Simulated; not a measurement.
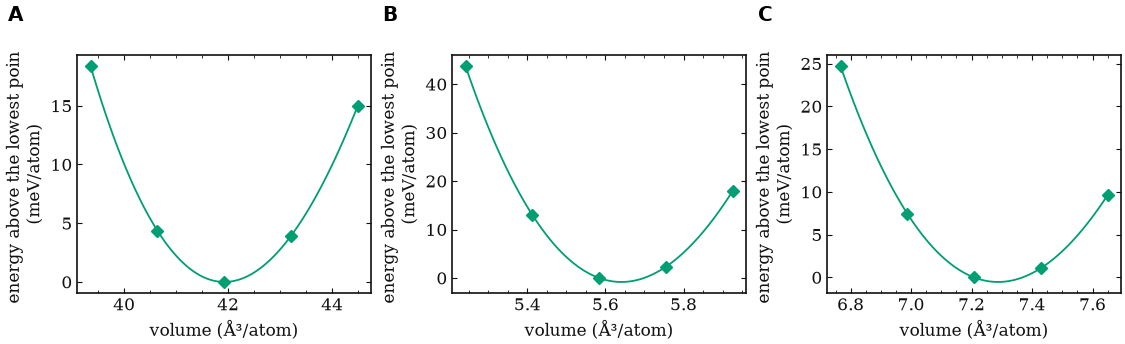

Each panel shows the energy above the lowest point against volume for one of these solids: BO, Fm-3m (No. 225); C, Fd-3m (No. 227); Sb, Fd-3m (No. 227).

How it was computed, with a development build: equation of state of a cubic crystal from periodic Kohn-Sham density functional theory without spin, third-order Birch-Murnaghan fit to the free energies; pressure corrected for the finite basis. Level: r2SCAN.

**Which panel belongs to which solid?**

A is Sb (energy above the lowest point from 0.0 meV/atom to 18.4 meV/atom, V0 41.93 Å³/atom, B0 33.7 GPa); B is C (energy above the lowest point from 0.0 meV/atom to 43.7 meV/atom, V0 5.641 Å³/atom, B0 451 GPa); C is BO (energy above the lowest point from 0.0 meV/atom to 24.7 meV/atom, V0 7.288 Å³/atom, B0 194 GPa).

For BO, limits of the calculation: cubic model structure, not the ambient form.

For Sb, limits of the calculation: cubic model structure, not the ambient form.
